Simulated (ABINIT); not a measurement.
# Optical-spectrum calculation, with input and output: BAs$_{2}$ (part 1 of 2)

The run: optical-spectrum calculation of BAs$_{2}$ (3 atoms in the cell). Method and program: Kohn-Sham DFT of a periodic cell, LDA, HGH LDA, no spin polarisation (ABINIT 10.8.3).

The structure was made by swapping elements on the sites of another compound; it need not be a known phase. The geometry was changed: volume scaled by 0.92.

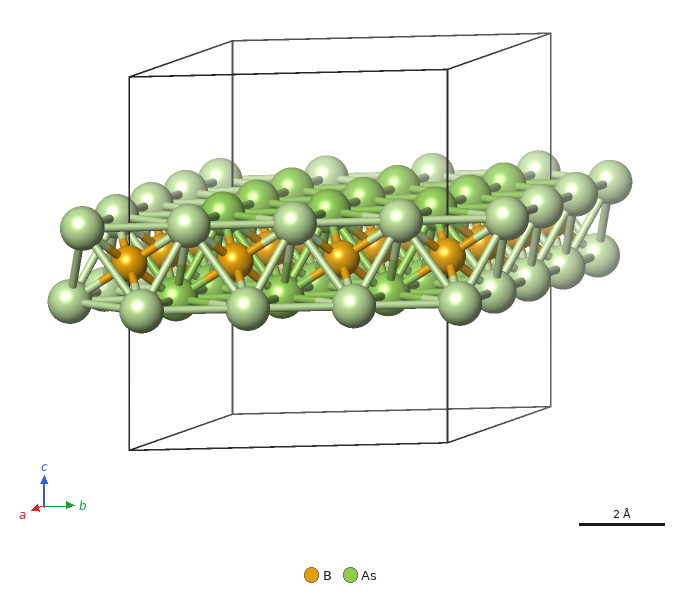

Fig. 1: The structure (ball-and-stick view of the 3 × 3 repeat of the cell, with the vacuum cut short, seen slightly off an axis; neighbours outside the cell are drawn fainter). An atom can appear more than once, as a periodic image.

**Key numbers**

- outcome: converged
- space group (tolerance 0.01 Å): P-3m1 (164)
- electrons treated: 13
- free energy: −413.3823 eV
- Fermi energy: 3.625 eV
- pressure: 79.73 GPa
- largest force (length of the vector): 16.613 eV/Å
- hardware: 1 thread of Arm Neoverse V1, 112 GiB of memory available, shared host
- wall time: 2 min
- peak memory: 0.45 GiB

**Notes**

Points of doubt noted for this run: cutoff too low for stress; no intraband term. The cell is under a pressure of 80 GPa at this level, so it is not at its volume of zero pressure.

**The input**
```
ndtset 3

pp_dirpath "./"
pseudos "B.hgh, As.hgh"

acell 2.567215296 2.5672152945 11.918809576 Angstrom
rprim
     1.0000000000     0.0000000000     0.0000000000
    -0.5000000003     0.8660254036     0.0000000000
     0.0000000000     0.0000000000     1.0000000000
ntypat 2
znucl 5 33
natom 3
typat 1 2 2
chkprim 0
chksymtnons 0
tolsym 1.0e-6
xred
            0.0            0.0            0.0
            2/3            1/3   0.9195651400
            1/3            2/3   0.0804348600

ecut 24.0

ngkpt 12 12 4
nshiftk 1
shiftk 0.0 0.0 0.5
istwfk *1

ixc 7

occopt 3
tsmear 0.00183747

nstep 80

iomode 3
prteig 0
prtebands 0

nband1 11
tolvrs1 1.0e-12
prtden1 1
prtwf1 0
kptopt1 1

iscf2 -3
getden2 1
nband2 16
nbdbuf2 4
tolwfr2 1.0e-12
nstep2 120
prtden2 0
kptopt2 1

optdriver3 8
wfk_task3 "wfk_optics_fullbz"
getwfk3 2
nband3 12
kptopt3 1
prtevk3 1
inclvkb3 2
```

**File optic.abi**
```
&FILES
 ddkfile_1 = 'runo_DS3_1_EVK.nc',
 ddkfile_2 = 'runo_DS3_2_EVK.nc',
 ddkfile_3 = 'runo_DS3_3_EVK.nc',
 wfkfile = 'runo_DS3_WFK.nc'
/
&PARAMETERS
 broadening = 0.005512,
 domega = 0.002,
 maxomega = 0.8,
 scissor = 0.000000,
 tolerance = 0.002
/
&COMPUTATIONS
 num_lin_comp = 2,
 lin_comp = 11,33,
 num_nonlin_comp = 0
/
```

Run as:
```bash
abinit run.abi > log 2>&1
optic optic.abi > optic.log 2>&1
```

**Output**
```
.Version 10.8.3 of ABINIT
 DATASET    1 : space group P-3 m 1 (#164); Bravais hP (primitive hexag.)
================================================================================
 Values of the parameters that define the memory need for DATASET  1.
     intxc =       0    ionmov =       0      iscf =       7    lmnmax =       6
     lnmax =       6     mgfft =     100  mpssoang =       3    mqgrid =    4968
     natom =       3  nloc_mem =       1    nspden =       1   nspinor =       1
    nsppol =       1      nsym =      12    n1xccc =       0    ntypat =       2
    occopt =       3   xclevel =       1
       mpw =        2624          nfft =       57600          nkpt =          62
================================================================================
================================================================================

 DATASET    2 : space group P-3 m 1 (#164); Bravais hP (primitive hexag.)
================================================================================
 Values of the parameters that define the memory need for DATASET  2.
     intxc =       0    ionmov =       0      iscf =      -3    lmnmax =       6
     lnmax =       6     mgfft =     100  mpssoang =       3    mqgrid =    4968
     natom =       3  nloc_mem =       1    nspden =       1   nspinor =       1
    nsppol =       1      nsym =      12    n1xccc =       0    ntypat =       2
    occopt =       3   xclevel =       1
       mpw =        2624          nfft =       57600          nkpt =          62
================================================================================
================================================================================

 DATASET    3 : space group P-3 m 1 (#164); Bravais hP (primitive hexag.)
================================================================================
 Values of the parameters that define the memory need for DATASET  3.
     intxc =       0    ionmov =       0      iscf =       7    lmnmax =       6
     lnmax =       6     mgfft =     100  mpssoang =       3    mqgrid =    4968
     natom =       3  nloc_mem =       1    nspden =       1   nspinor =       1
    nsppol =       1      nsym =      12    n1xccc =       0    ntypat =       2
    occopt =       3   xclevel =       1
       mpw =        2624          nfft =       57600          nkpt =          62
================================================================================
================================================================================

--------------------------------------------------------------------------------
------------- Echo of variables that govern the present computation ------------
--------------------------------------------------------------------------------
 -outvars: echo values of preprocessed input variables --------
            acell      4.8513338157E+00  4.8513338128E+00  2.2523285845E+01 Bohr
              amu      1.08110000E+01  7.49215900E+01
          chkprim           0
      chksymtnons           0
             ecut      2.40000000E+01 Hartree
           getden1          0
           getden2          1
           getden3          0
           getwfk1          0
           getwfk2          0
           getwfk3          2
             iscf1          7
             iscf2         -3
             iscf3          7
              ixc           7
           jdtset        1    2    3
                       outvar_i_n : Printing only first  50 k-points.
         kptrlatt       12    0    0      0   12    0      0    0    4
          kptrlen      5.82160058E+01
            natom           3
            nband1         11
            nband2         16
            nband3         12
           nbdbuf1          0
           nbdbuf2          4
           nbdbuf3          0
           ndtset           3
            ngfft          24      24     100
             nkpt          62
            nstep1         80
            nstep2        120
            nstep3         80
             nsym          12
           ntypat           2
                       prtocc : prtvol=0, do not print more k-points.
                       prtocc : prtvol=0, do not print more k-points.
                       prtocc : prtvol=0, do not print more k-points.
           occopt           3
        optdriver1          0
        optdriver2          0
        optdriver3          8
           prtden1          1
           prtden2          0
           prtden3          1
        prtebands           0
           prteig           0
           prtevk1          0
           prtevk2          0
           prtevk3          1
            prtwf1          0
            prtwf2          1
            prtwf3          1
            rprim      1.0000000000E+00  0.0000000000E+00  0.0000000000E+00
                      -5.0000000030E-01  8.6602540360E-01  0.0000000000E+00
                       0.0000000000E+00  0.0000000000E+00  1.0000000000E+00
           shiftk      0.00000000E+00  0.00000000E+00  5.00000000E-01
          spgroup         164
           tolsym      1.00000000E-06
           tolvrs1     1.00000000E-12
           tolvrs2     0.00000000E+00
           tolvrs3     0.00000000E+00
           tolwfr1     0.00000000E+00
           tolwfr2     1.00000000E-12
           tolwfr3     0.00000000E+00
           tsmear      1.83747000E-03 Hartree
            typat      1  2  2
         wfk_task1          0
         wfk_task2          0
         wfk_task3          7
                       outvars : Printing only first  50 k-points.
           xangst      0.0000000000E+00  0.0000000000E+00  0.0000000000E+00
                       1.2836076480E+00  7.4109122052E-01  1.0960121796E+01
                      -1.3442874736E-11  1.4821824410E+00  9.5868777961E-01
            xcart      0.0000000000E+00  0.0000000000E+00  0.0000000000E+00
                       2.4256669078E+00  1.4004594411E+00  2.0711628502E+01
                      -2.5403351595E-11  2.8009188822E+00  1.8116573437E+00
             xred      0.0000000000E+00  0.0000000000E+00  0.0000000000E+00
                       6.6666666667E-01  3.3333333333E-01  9.1956514000E-01
                       3.3333333333E-01  6.6666666667E-01  8.0434860000E-02
            znucl        5.00000   33.00000

================================================================================

 chkinp: Checking input parameters for consistency, jdtset=   1.

 chkinp: Checking input parameters for consistency, jdtset=   2.

 chkinp: Checking input parameters for consistency, jdtset=   3.

================================================================================
== DATASET  1 ==================================================================

--- !DatasetInfo
iteration_state: {dtset: 1, }
dimensions: {natom: 3, nkpt: 62, mband: 11, nsppol: 1, nspinor: 1, nspden: 1, mpw: 2624, }
cutoff_energies: {ecut:  24.0, pawecutdg:  -1.0, }
electrons: {nelect:   1.30000000E+01, charge:   0.00000000E+00, occopt:   3.00000000E+00, tsmear:   1.83747000E-03, }
meta: {optdriver: 0, ionmov: 0, optcell: 0, iscf: 7, paral_kgb: 0, }
...

 Exchange-correlation functional for the present dataset will be:
  LDA: Perdew-Wang 92 LSD fit to Ceperley-Alder data - ixc=7
  J.P.Perdew and Y.Wang, PRB 45, 13244 (1992)

 Real(R)+Recip(G) space primitive vectors, cartesian coordinates (Bohr,Bohr^-1):
 R(1)=  4.8513338  0.0000000  0.0000000  G(1)=  0.2061289  0.1190086  0.0000000
 R(2)= -2.4256669  4.2013783  0.0000000  G(2)=  0.0000000  0.2380171  0.0000000
 R(3)=  0.0000000  0.0000000 22.5232858  G(3)=  0.0000000  0.0000000  0.0443985
 Unit cell volume ucvol=  4.5907612E+02 bohr^3
 Angles (23,13,12)=  9.00000000E+01  9.00000000E+01  1.20000000E+02 degrees

 getcut: wavevector=  0.0000  0.0000  0.0000  ngfft=  24  24 100
         ecut(hartree)=     24.000   => boxcut(ratio)=   2.01325

--- Pseudopotential description ------------------------------------------------
- pspini: atom type   1  psp file is ./B.hgh
   5.00000   3.00000     10605                znucl, zion, pspdat
    3    1    1    0      2001   0.00000      pspcod,pspxc,lmax,lloc,mmax,r2well

 pspatm : COMMENT -
  the projectors are not normalized,
  so that the KB energies are not consistent with
  definition in PRB44, 8503 (1991).
  However, this does not influence the results obtained hereafter.

- pspini: atom type   2  psp file is ./As.hgh
  33.00000   5.00000     10605                znucl, zion, pspdat
    3    1    2    0      2001   0.00000      pspcod,pspxc,lmax,lloc,mmax,r2well

 pspatm : COMMENT -
  the projectors are not normalized,
  so that the KB energies are not consistent with
  definition in PRB44, 8503 (1991).
  However, this does not influence the results obtained hereafter.

   2.14044767E+02                                ecore*ucvol(ha*bohr**3)
--------------------------------------------------------------------------------

================================================================================

--- !BeginCycle
iteration_state: {dtset: 1, }
solver: {iscf: 7, nstep: 80, nline: 4, wfoptalg: 0, }
tolerances: {tolvrs: 1.00E-12, }
...

     iter   Etot(hartree)      deltaE(h)  residm     vres2
 ETOT  1  -14.762722046501    -1.476E+01 3.325E-02 5.368E+03
 ETOT  2  -15.157339921738    -3.946E-01 1.997E-02 1.860E+02
 ETOT  3  -15.189141549408    -3.180E-02 1.663E-03 1.919E+02
 ETOT  4  -15.190599178777    -1.458E-03 6.779E-04 1.003E+02
 ETOT  5  -15.191356270287    -7.571E-04 2.256E-03 3.770E+01
 ETOT  6  -15.191428801443    -7.253E-05 1.136E-03 2.192E+01
 ETOT  7  -15.191495636615    -6.684E-05 8.906E-04 3.276E+00
 ETOT  8  -15.191518378879    -2.274E-05 2.992E-04 2.055E-02
 ETOT  9  -15.191518686007    -3.071E-07 7.683E-05 8.345E-05
 ETOT 10  -15.191518689009    -3.001E-09 2.279E-05 1.141E-06
 ETOT 11  -15.191518689042    -3.344E-11 5.873E-06 1.633E-08
 ETOT 12  -15.191518689042     3.997E-13 2.067E-06 7.400E-11
 ETOT 13  -15.191518689041     8.367E-13 6.618E-07 9.575E-13

 At SCF step   13       vres2   =  9.57E-13 < tolvrs=  1.00E-12 =>converged.

 Cartesian components of stress tensor (hartree/bohr^3)
  sigma(1 1)= -2.80873411E-03  sigma(3 2)=  0.00000000E+00
  sigma(2 2)= -2.80873411E-03  sigma(3 1)=  0.00000000E+00
  sigma(3 3)= -2.51217769E-03  sigma(2 1)= -1.62628264E-14
```
